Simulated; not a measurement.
**Geometry relaxation of WSe (part 2 of 2)**

The same run, continued: WSe (F-43m, 2 atoms in the cell); DFT PBEsol, scalar-relativistic, plane waves, PAW, spin-polarised; cutoff 420 eV, 14×14×14 k-mesh, Gaussian smearing of 0.1 eV, collinear spins. The structure was built on a prototype by a generator; it need not be a known phase.

Geometry of the input (Å; fractional positions):
```
0.0000  2.7966  2.7966
2.7966  0.0000  2.7966
2.7966  2.7966  0.0000
W  0.0000  0.0000  0.0000
Se 0.2500  0.2500  0.2500
```

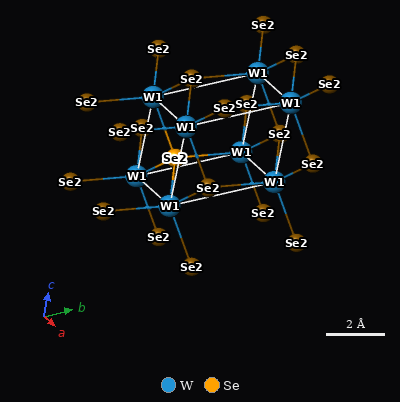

*The geometry at step 1 of the log (ball-and-stick view of the cell of the calculation, seen slightly off an axis; neighbours outside the cell are drawn fainter; atoms are numbered from 1 in the order of the input).*

Output, continued:
```
SCF iter   1: F=—  HF=-15678.708619 eV  |F-HF|=—  |Δ(HF+E_count)|=         —  Δρ=1.72e-4 (↑1.64e-4 ↓1.72e-4)  dr2=5.29e-5  dr2_m=6.29e-8  M=0.001 μB ∫|m|=0.001 μB  β_m=0.65  ethr=2.01e-7  ⟨swp⟩=2.0  Hψ=21905  notcnv=0
preconditioner: auto → none  [metal: Δε(μ)=0.011 eV  Ē_g=9.003 eV  σ=0.100 eV  W_gap=0.06  n_scr=8 (ndim 8)  ℏωp=19.5 eV  f_vac=0.008  D(μ)=2.78/eV (n_scr^D=26)]
SCF iter   2: F=—  HF=-15678.708658 eV  |F-HF|=—  |Δ(HF+E_count)|=   3.88e-5  Δρ=8.96e-5 (↑8.85e-5 ↓8.96e-5)  dr2=2.21e-5  dr2_m=6.03e-9  M=0.001 μB ∫|m|=0.001 μB  β_m=0.41  ethr=1.76e-7  ⟨swp⟩=2.0  Hψ=7078  notcnv=0
SCF iter   3: F=—  HF=-15678.708692 eV  |F-HF|=—  |Δ(HF+E_count)|=   3.41e-5  Δρ=4.62e-5 (↑4.43e-5 ↓4.62e-5)  dr2=4.33e-6  dr2_m=4.52e-9  M=0.001 μB ∫|m|=0.001 μB  β_m=0.71  ethr=7.36e-8  ⟨swp⟩=2.4  Hψ=6148  notcnv=0
SCF iter   4: F=—  HF=-15678.708748 eV  |F-HF|=—  |Δ(HF+E_count)|=   5.54e-5  Δρ=2.05e-5 (↑1.57e-5 ↓2.05e-5)  dr2=8.44e-7  dr2_m=3.98e-9  M=0.001 μB ∫|m|=0.001 μB  β_m=0.85  ethr=1.44e-8  ⟨swp⟩=2.0  Hψ=6102  notcnv=0
SCF iter   5: F=—  HF=-15678.708754 eV  |F-HF|=—  |Δ(HF+E_count)|=   6.06e-6  Δρ=4.29e-6 (↑4.29e-6 ↓3.46e-6)  dr2=1.63e-8  dr2_m=2.65e-9  M=0.001 μB ∫|m|=0.001 μB  β_m=0.79  ethr=2.81e-9  ⟨swp⟩=3.5  Hψ=9302  notcnv=0
iter 6 did not close the SCF: its close was put off for a magnetic moment that had not settled (scf_convergence_deferred on its scf_iter line)
SCF iter   6: F=-15678.708754 eV  HF=-15678.708754 eV  |F-HF|=3.46e-11  |Δ(HF+E_count)|=  4.42e-10  Δρ=1.39e-6 (↑7.84e-7 ↓1.39e-6)  dr2=4.54e-10  dr2_m=4.44e-10  M=0.001 μB ∫|m|=0.001 μB  β_m=0.90  ethr=5.42e-11  ⟨swp⟩=1.8  Hψ=12578  notcnv=0
iter 7 did not close the SCF: its close was put off for a magnetic moment that had not settled (scf_convergence_deferred on its scf_iter line)
SCF iter   7: F=-15678.708754 eV  HF=-15678.708754 eV  |F-HF|=4.66e-10  |Δ(HF+E_count)|=   1.88e-9  Δρ=1.33e-6 (↑1.33e-6 ↓5.65e-7)  dr2=8.55e-10  dr2_m=3.05e-10  M=0.000 μB ∫|m|=0.000 μB  β_m=0.95  ethr=1.51e-12  ⟨swp⟩=1.0  Hψ=12307  notcnv=0
iter 8 did not close the SCF: its close was put off for a magnetic moment that had not settled (scf_convergence_deferred on its scf_iter line)
SCF iter   8: F=-15678.708754 eV  HF=-15678.708754 eV  |F-HF|=1.99e-9  |Δ(HF+E_count)|=   2.98e-9  Δρ=1.29e-6 (↑5.71e-7 ↓1.29e-6)  dr2=2.35e-9  dr2_m=9.80e-11  M=0.000 μB ∫|m|=0.000 μB  β_m=0.97  ethr=1.51e-12  ⟨swp⟩=1.0  Hψ=12856  notcnv=0
SCF iter   9: F=-15678.708754 eV  HF=-15678.708754 eV  |F-HF|=1.20e-10  |Δ(HF+E_count)|=  5.40e-10  Δρ=2.22e-7 (↑2.22e-7 ↓2.00e-7)  dr2=1.37e-10  dr2_m=1.21e-13  M=0.000 μB ∫|m|=0.000 μB  ethr=1.51e-12  ⟨swp⟩=1.0  Hψ=12884  notcnv=0
the starting moments were not kept: the SCF closed with an absolute magnetisation of 5.3e-6 μB, where they sum to 0.14 μB in size (1 site). That is at most 0.1 of that sum. Measured as dr2_m measures the in/out step, that magnetisation stands 5.9e-12 eV from none, at or under the dr2_threshold of 2.0e-7 eV: it is no larger than a step whose dr2_m would equal this threshold.
SCF 2 converged in 9 iterations: F = -15678.708754 eV  dr2 = 1.37e-10
relax step   2: F+E_penalty+E_count = -15678.70875357 eV  Δ(F+E_penalty+E_count) = -3.666e-4 eV  max|allowed force component| = 5.089e-17 eV/Å  Δτ_max = 0.0000 Å  P = +0.277 GPa  Ω = 43.456 Å³  energy of the carried Pulay correction = +4.747e-5 eV  (9 SCF iters, dr2 threshold 2.00e-7 eV, accepted)
Crystal: 2 atoms, lattice volume = 43.544 Å³
iter 1 solved again at ethr=1.91e-8 eV; its pass at ethr=3.10e-3 eV (dr2=5.74e-6 eV) is discarded
SCF iter   1: F=—  HF=-15678.708802 eV  |F-HF|=—  |Δ(HF+E_count)|=         —  Δρ=5.27e-5 (↑5.05e-5 ↓5.27e-5)  dr2=5.03e-6  dr2_m=5.94e-9  M=-0.000 μB ∫|m|=0.000 μB  β_m=0.65  ethr=1.91e-8  ⟨swp⟩=2.0  Hψ=21780  notcnv=0
preconditioner: auto → none  [metal: Δε(μ)=0.014 eV  Ē_g=8.986 eV  σ=0.100 eV  W_gap=0.08  n_scr=8 (ndim 8)  ℏωp=19.5 eV  f_vac=0.008  D(μ)=2.77/eV (n_scr^D=26)]
SCF iter   2: F=—  HF=-15678.708805 eV  |F-HF|=—  |Δ(HF+E_count)|=   3.71e-6  Δρ=2.76e-5 (↑2.73e-5 ↓2.76e-5)  dr2=2.12e-6  dr2_m=5.62e-10  M=-0.000 μB ∫|m|=0.000 μB  β_m=0.41  ethr=1.68e-8  ⟨swp⟩=2.0  Hψ=7073  notcnv=0
SCF iter   3: F=—  HF=-15678.708809 eV  |F-HF|=—  |Δ(HF+E_count)|=   3.25e-6  Δρ=1.42e-5 (↑1.36e-5 ↓1.42e-5)  dr2=4.14e-7  dr2_m=4.22e-10  M=-0.000 μB ∫|m|=0.000 μB  β_m=0.71  ethr=7.05e-9  ⟨swp⟩=2.4  Hψ=6104  notcnv=0
SCF iter   4: F=—  HF=-15678.708814 eV  |F-HF|=—  |Δ(HF+E_count)|=   5.29e-6  Δρ=6.31e-6 (↑4.88e-6 ↓6.31e-6)  dr2=8.10e-8  dr2_m=3.49e-10  M=-0.000 μB ∫|m|=0.000 μB  β_m=0.85  ethr=1.38e-9  ⟨swp⟩=2.0  Hψ=6098  notcnv=0
SCF iter   5: F=-15678.708814 eV  HF=-15678.708814 eV  |F-HF|=2.99e-9  |Δ(HF+E_count)|=   5.81e-7  Δρ=1.30e-6 (↑1.30e-6 ↓1.01e-6)  dr2=3.22e-9  dr2_m=4.61e-11  M=-0.000 μB ∫|m|=0.000 μB  ethr=2.70e-10  ⟨swp⟩=1.1  Hψ=14350  notcnv=0
the starting moments were not kept: the SCF closed with an absolute magnetisation of 2.0e-4 μB, where they sum to 0.14 μB in size (1 site). That is at most 0.1 of that sum. Measured as dr2_m measures the in/out step, that magnetisation stands 9.0e-9 eV from none, at or under the dr2_threshold of 1.9e-7 eV: it is no larger than a step whose dr2_m would equal this threshold.
SCF 3 converged in 5 iterations: F = -15678.708814 eV  dr2 = 3.22e-9
relax step   3: F+E_penalty+E_count = -15678.70881445 eV  Δ(F+E_penalty+E_count) = -6.088e-5 eV  max|allowed force component| = 4.742e-17 eV/Å  Δτ_max = 0.0000 Å  P = -0.002 GPa  Ω = 43.544 Å³  energy of the carried Pulay correction = +3.294e-5 eV  (5 SCF iters, dr2 threshold 1.92e-7 eV, accepted)
Initial wavefunctions: pseudopotential atomic-orbital guess (no wavefunctions were taken with the density)
iter 1 solved again at ethr=5.08e-8 eV; its pass at ethr=3.10e-3 eV (dr2=1.52e-5 eV) is discarded
SCF iter   1: F=—  HF=-15678.708781 eV  |F-HF|=—  |Δ(HF+E_count)|=         —  Δρ=3.23e-6 (↑3.23e-6 ↓3.06e-6)  dr2=5.12e-9  dr2_m=2.54e-10  M=-0.000 μB ∫|m|=0.000 μB  β_m=0.65  ethr=5.08e-8  ⟨swp⟩=3.1  Hψ=30473  notcnv=0
preconditioner: auto → none  [metal: Δε(μ)=0.013 eV  Ē_g=8.987 eV  σ=0.100 eV  W_gap=0.08  n_scr=8 (ndim 8)  ℏωp=19.5 eV  f_vac=0.008  D(μ)=2.77/eV (n_scr^D=26)]
SCF iter   2: F=—  HF=-15678.708781 eV  |F-HF|=—  |Δ(HF+E_count)|=   6.15e-7  Δρ=1.49e-6 (↑1.12e-6 ↓1.49e-6)  dr2=8.52e-10  dr2_m=1.99e-10  M=-0.000 μB ∫|m|=0.000 μB  β_m=0.47  ethr=1.71e-11  ⟨swp⟩=3.0  Hψ=7932  notcnv=0
SCF iter   3: F=—  HF=-15678.708781 eV  |F-HF|=—  |Δ(HF+E_count)|=  3.57e-10  Δρ=9.31e-7 (↑8.19e-7 ↓9.31e-7)  dr2=9.54e-11  dr2_m=1.72e-10  M=-0.000 μB ∫|m|=0.000 μB  β_m=0.67  ethr=2.84e-12  ⟨swp⟩=2.0  Hψ=5371  notcnv=0
SCF iter   4: F=—  HF=-15678.708781 eV  |F-HF|=—  |Δ(HF+E_count)|=  1.89e-10  Δρ=6.21e-7 (↑5.27e-7 ↓6.21e-7)  dr2=2.03e-11  dr2_m=1.23e-10  M=-0.000 μB ∫|m|=0.000 μB  β_m=0.83  ethr=1.00e-12  ⟨swp⟩=2.8  Hψ=7077  notcnv=0
SCF iter   5: F=—  HF=-15678.708781 eV  |F-HF|=—  |Δ(HF+E_count)|=  1.18e-10  Δρ=4.45e-7 (↑4.45e-7 ↓4.13e-7)  dr2=1.08e-11  dr2_m=7.19e-11  M=-0.000 μB ∫|m|=0.000 μB  β_m=0.92  ethr=1.00e-12  ⟨swp⟩=2.8  Hψ=7304  notcnv=0
SCF iter   6: F=—  HF=-15678.708781 eV  |F-HF|=—  |Δ(HF+E_count)|=  1.00e-10  Δρ=7.25e-8 (↑7.25e-8 ↓3.80e-8)  dr2=4.58e-12  dr2_m=5.91e-13  M=-0.000 μB ∫|m|=0.000 μB  β_m=0.93  ethr=1.00e-12  ⟨swp⟩=2.0  Hψ=7349  notcnv=0
SCF iter   7: F=-15678.708781 eV  HF=-15678.708781 eV  |F-HF|=1.82e-12  |Δ(HF+E_count)|=  9.09e-12  Δρ=3.82e-8 (↑3.82e-8 ↓2.44e-8)  dr2=2.72e-12  dr2_m=4.54e-14  M=-0.000 μB ∫|m|=0.000 μB  ethr=1.00e-12  ⟨swp⟩=4.0  Hψ=16601  notcnv=0
the starting moments were not kept: the SCF closed with an absolute magnetisation of 5.4e-6 μB, where they sum to 0.14 μB in size (1 site). That is at most 0.1 of that sum. Measured as dr2_m measures the in/out step, that magnetisation stands 6.4e-12 eV from none, at or under the dr2_threshold of 2.0e-11 eV: it is no larger than a step whose dr2_m would equal this threshold.
SCF 4 converged in 7 iterations: F = -15678.708781 eV  dr2 = 2.72e-12
relax step   4: F+E_penalty+E_count = -15678.70878123 eV  Δ(F+E_penalty+E_count) = +3.322e-5 eV  max|allowed force component| = 4.857e-17 eV/Å  Δτ_max = 0.0000 Å  P = -0.002 GPa  Ω = 43.544 Å³  stress off target by 2.18e-3 GPa  SCF on the basis re-selected at this cell (its energy is not comparable with the rows above)  (7 SCF iters)
basis re-selected at this cell: Δ(F+E_penalty+E_count) = +3.322e-5 eV, ΔP = +0.000 GPa vs the last step (what re-selecting the basis moved, of the pressure what is left beyond the Pulay correction that the steps carried, after the strain that the cell walked since its last selection, with what the two solves' SCF thresholds leave and, on support functions, any second-order correction that the steps lacked; it is no measure of the basis error at this ecutwfc). This SCF's stress stands 2.18e-3 GPa from its target on what of the cell is left free (relax.cell.stress_tol is 5.00e-2 GPa) and its largest allowed force component is 4.86e-17 eV/Å (relax.f_tol is 1.00e-2 eV/Å): within both
SCF converged after 7 iterations
Magnetization: -0.0000 μB (15.0000 up, 15.0000 down)
Absolute magnetization: 0.0000 μB (∫|ρ↑−ρ↓|, with the PAW one-centre terms)
Spin contamination: 0.0000 ħ² per cell (⟨S²⟩ above its minimum at these occupations)
Per-site moments (μB) at R_I (Å): [(-3.2327646724703175e-6, 0.9975209096554266), (4.594469424757068e-8, 0.9975209096554266)]
Free energy (F): -15678.708781 eV
Harris-Foulkes:  -15678.708781 eV  (|F-HF|=1.82e-12)
Internal energy: -15678.694925 eV  (E = F + TS)
E sigma→0 (E₀):  -15678.701853 eV
Entropy (-TS):   -0.013857 eV (-6.928 meV/atom)
Fermi energy:    13.052933 eV
--- Per-component energies (eV) ---
  E_band       = -540.350747
  E_kinetic    = 571.563628
  E_local      = -3437.814845  (includes V_loc(G=0)·N_el)
  E_nonlocal   = -584.257714
  E_hartree    = 1579.345482
  E_xc         = -367.089935
  E_vxc        = -335.011223  (∫ρ·V_xc dr)
  E_paw        = -10306.790701  (= ΣΔE_a)
  E_vpaw       = 86.479089  (= ΣTr[D̂ρ^β])
  E_aug_tail   = -0.000659  (compensation charges beyond the density's cutoff)
  E_ewald      = -3134.880424
  E_core_change = 1.230243  (= ΣΔE_core)
  E_smearing   = -0.013857  (= −TS)
  E_closure    = 0.000000  (closes the sum)
  Σ components = -15678.708781   (vs F -15678.708781, Δ=0.00e0)
--- Forces (eV/Å), atoms counted from 1 ---
  atom   1  W      0.00000000     0.00000000    -0.00000000
  atom   2  Se    -0.00000000     0.00000000     0.00000000
  max |Σ_I F_I| component: 4.63e-17 eV/Å
--- Stress (GPa, compression-positive) ---
       -0.002183       0.000000       0.000000
        0.000000      -0.002183      -0.000000
        0.000000      -0.000000      -0.002183
  P = ⅓ Tr σ = -0.0022 GPa (-0.022 kbar)
--- Band table (eV; the first three rows and the last of 208) ---
  k-point 0 ↑: bands = ["-60.7948", "-35.9557", "-35.9557", "-35.9557", "-35.9399", "-35.9399", "-25.1147", "-25.1147", "-25.1147", "-2.4614", "7.6587", "7.6587", "7.6587", "12.5167", "12.5167", "13.5561", "17.8945", "17.8945", "17.8945", "20.5099"]
  k-point 1 ↑: bands = ["-60.7947", "-35.9557", "-35.9557", "-35.9555", "-35.9399", "-35.9399", "-25.1178", "-25.1152", "-25.1152", "-2.4218", "7.5616", "7.6835", "7.6835", "12.4878", "12.4878", "13.7737", "17.6312", "17.8895", "17.8895", "20.1720"]
  k-point 2 ↑: bands = ["-60.7946", "-35.9556", "-35.9556", "-35.9550", "-35.9399", "-35.9399", "-25.1264", "-25.1166", "-25.1166", "-2.3095", "7.3245", "7.7514", "7.7514", "12.4279", "12.4279", "14.3400", "16.8990", "17.7835", "17.7835", "19.5675"]
  k-point 103 ↓: bands = ["-60.7935", "-35.9543", "-35.9539", "-35.9513", "-35.9401", "-35.9397", "-25.1686", "-25.1455", "-25.1377", "-1.3158", "6.9037", "7.4935", "8.8246", "11.0706", "12.3399", "13.2970", "14.3524", "15.5622", "20.4353", "20.5047"]
--- Relaxed structure (3 steps of the walk, 3 accepted, 1 SCFs on fresh bases) ---
  F+E_penalty+E_count = -15678.70878123 eV   max|allowed force component| = 4.857e-17 eV/Å   (the final SCF, on the basis selected at the relaxed cell)
  cell:  # Å, volume = 43.5444 Å³
    - [-1.98719509282928e-33, 2.7923343792089255, 2.7923343792089255]
    - [2.7923343792089255, -1.7706417814312174e-33, 2.7923343792089255]
    - [2.7923343792089255, 2.7923343792089255, -1.3120582984706143e-33]
  atoms:
    - { symbol: W, position: [-7.890947409043365e-36, -5.021511987573049e-36, -8.393098607800667e-35] }
    - { symbol: Se, position: [0.25, 0.25, 0.25] }
--- Löwdin populations: 2 sites ---
  site symbol       q [e]    m [muB]
     0      W     13.9102    -0.0000
     1     Se     15.8753     0.0000
  spilling = 0.007151 (of n_electrons = 30.000000)
```

File populations.tsv:
```
# site	symbol	l	j	q_up	q_dn
# orbitals = lowdin
# n_electrons = 30.000000
# spilling = 0.007151
0	W	0_5S	-	0.990180	0.990180
0	W	0_6S	-	0.298947	0.298947
0	W	1_5P	-	2.992097	2.992097
0	W	2_5D	-	2.673886	2.673891
1	Se	0_4S	-	0.826803	0.826803
1	Se	1_4P	-	2.110926	2.110926
1	Se	2_3D	-	4.999900	4.999900
```

Trajectory as extended XYZ (Å, eV, eV/Å), 4 frames, from step=1 to step=4:
```
2
Lattice="0.0000 2.7966 2.7966 2.7966 0.0000 2.7966 2.7966 2.7966 0.0000" Properties=species:S:1:pos:R:3:forces:R:3 step=1 energy=-15678.70839 pressure_GPa=-0.63
W     0.0000    0.0000    0.0000    0.0000   0.0000   0.0000
Se    1.3983    1.3983    1.3983    0.0000   0.0000   0.0000
2
Lattice="0.0000 2.7904 2.7904 2.7904 0.0000 2.7904 2.7904 2.7904 0.0000" Properties=species:S:1:pos:R:3:forces:R:3 step=2 energy=-15678.70875 pressure_GPa=0.28
W     0.0000    0.0000    0.0000    0.0000   0.0000   0.0000
Se    1.3952    1.3952    1.3952    0.0000   0.0000   0.0000
2
Lattice="0.0000 2.7923 2.7923 2.7923 0.0000 2.7923 2.7923 2.7923 0.0000" Properties=species:S:1:pos:R:3:forces:R:3 step=3 energy=-15678.70881 pressure_GPa=-0.00
W     0.0000    0.0000    0.0000    0.0000   0.0000   0.0000
Se    1.3962    1.3962    1.3962    0.0000   0.0000   0.0000
2
Lattice="0.0000 2.7923 2.7923 2.7923 0.0000 2.7923 2.7923 2.7923 0.0000" Properties=species:S:1:pos:R:3:forces:R:3 step=4 energy=-15678.70878 pressure_GPa=-0.00
W     0.0000    0.0000    0.0000    0.0000   0.0000   0.0000
Se    1.3962    1.3962    1.3962    0.0000   0.0000   0.0000
```

Key numbers:

- outcome: converged
- space group (tolerance 0.01 Å): F-43m (216)
- electrons treated: 30
- free energy: −15678.7088 eV
- Fermi energy: 13.053 eV
- gap on the k-point mesh: none (metallic)
- net moment of the cell: 0.00 μB
- integrated absolute moment: 0.00 μB
- pressure: 0.00 GPa
- final volume: 43.54 Å³
- largest force (length of the vector) at the end: under 0.001 eV/Å
- final cell: a = 3.949 Å, b = 3.949 Å, c = 3.949 Å, α = 60.00°, β = 60.00°, γ = 60.00°
- hardware: 1 thread of Intel Xeon @ 2.50GHz (Skylake/Cascade Lake), 189 GiB of memory available, shared host
- wall time: 3.8 min
- peak memory: 0.52 GiB

Notes:

Warnings of the run: starting moments were lost or changed. Spin–orbit coupling is left out, which matters for W.
